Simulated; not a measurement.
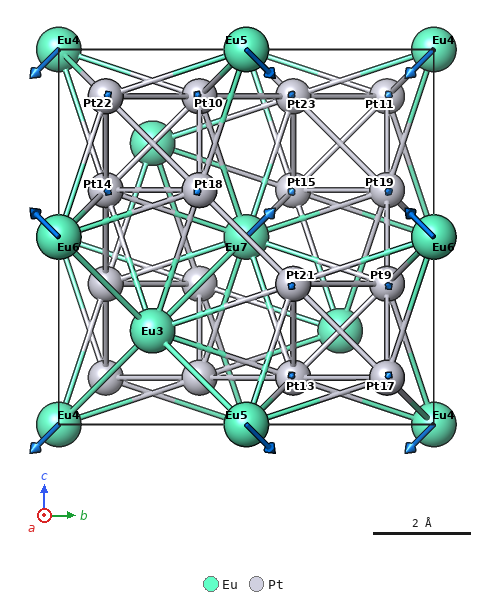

This is a relaxation of a defect cell of composition Eu7Pt16. The starting structure is drawn; blue arrows show the displacements, 3 times their true length.

A ball-and-stick model of the cell of the calculation (origin shifted), seen along the a axis.

Level of theory: DFT PBE, scalar-relativistic, plane waves, PAW.

Input file:
```yaml
crystal:
  lattice:
    - [7.7923089366, 0.0, 0.0]
    - [0.0, -7.7923089366, 0.0]
    - [0.0, 0.0, -7.7923089366]
  atoms:
    - { symbol: Eu, position: [0.25, 0.25, 0.75], spin: 7.41 }
    - { symbol: Eu, position: [0.25, 0.75, 0.25], spin: 7.41 }
    - { symbol: Eu, position: [0.75, 0.25, 0.25], spin: 7.41 }
    - { symbol: Eu, position: [0.5, 0.0, 0.0], spin: 7.41 }
    - { symbol: Eu, position: [0.0, 0.5, 0.0], spin: 7.41 }
    - { symbol: Eu, position: [0.0, 0.0, 0.5], spin: 7.41 }
    - { symbol: Eu, position: [0.5, 0.5, 0.5], spin: 7.41 }
    - { symbol: Pt, position: [0.125, 0.375, 0.375] }
    - { symbol: Pt, position: [0.625, 0.875, 0.375] }
    - { symbol: Pt, position: [0.625, 0.375, 0.875] }
    - { symbol: Pt, position: [0.125, 0.875, 0.875] }
    - { symbol: Pt, position: [0.125, 0.125, 0.125] }
    - { symbol: Pt, position: [0.625, 0.625, 0.125] }
    - { symbol: Pt, position: [0.625, 0.125, 0.625] }
    - { symbol: Pt, position: [0.125, 0.625, 0.625] }
    - { symbol: Pt, position: [0.375, 0.375, 0.125] }
    - { symbol: Pt, position: [0.875, 0.875, 0.125] }
    - { symbol: Pt, position: [0.875, 0.375, 0.625] }
    - { symbol: Pt, position: [0.375, 0.875, 0.625] }
    - { symbol: Pt, position: [0.375, 0.125, 0.375] }
    - { symbol: Pt, position: [0.875, 0.625, 0.375] }
    - { symbol: Pt, position: [0.875, 0.125, 0.875] }
    - { symbol: Pt, position: [0.375, 0.625, 0.875] }
basis:
  ecutwfc: 420
  xc_grid: 2
kpoints:
  mp_grid: { grid: [3, 3, 3], shift: [0.0, 0.0, 0.0] }
hamiltonian:
  xc: pbe
scf:
  occupations: { method: gaussian, width: 0.05 }
  lower_state_search: "off"
output:
  forces: true
  stress: false
  eigenvalues: true
  populations: true
  write_density: true
  write_potential: true
  elf: true
  volumetric_format: npy
magnetization:
  spin_polarized: true
relax:
  adjacent_minimum: "off"
  f_tol: 0.03
  max_steps: 40
```

Launched with:
```bash
dft run input.yaml --threads 8 --pin off --max-ram 14336MiB --backend cpu --events-out ev --progress --plain --runs-dir out
```

**Which element moves most?**

Europium: up to 0.36 Å, against 0.06 Å for platinum.

**What happened in the run?**

The energy falls by 0.617 eV per cell of the calculation in 3 accepted moves (4 points after the start). Largest force component: 0.5 eV/Å at the start, 0.0071 eV/Å at the end. 1 step only repeated the SCF at the same geometry. The largest moves, 0.36 Å, are those of Eu4, Eu5, Eu6 and Eu7. Eu7 goes along [1 1 1]. By element the largest moves are Eu 0.36 Å, Pt 0.06 Å. The lattice vectors keep their values. Some distances before and after: Eu4–Pt12 3.231 → 3.542 Å, Eu1–Eu4 3.374 → 3.509 Å, Eu4–Pt13 3.231 → 3.097 Å, Pt10–Pt18 2.755 → 2.847 Å. The run took 77 s on 8 threads of AMD EPYC 9R45 96-Core Processor (Zen 5), with other jobs on the host, peak memory 4.5 GiB.

Limits of the set-up: the periodic images lie only 7.8 Å apart, so the values are limited by the cell's size; 4f states are treated without a Hubbard U.
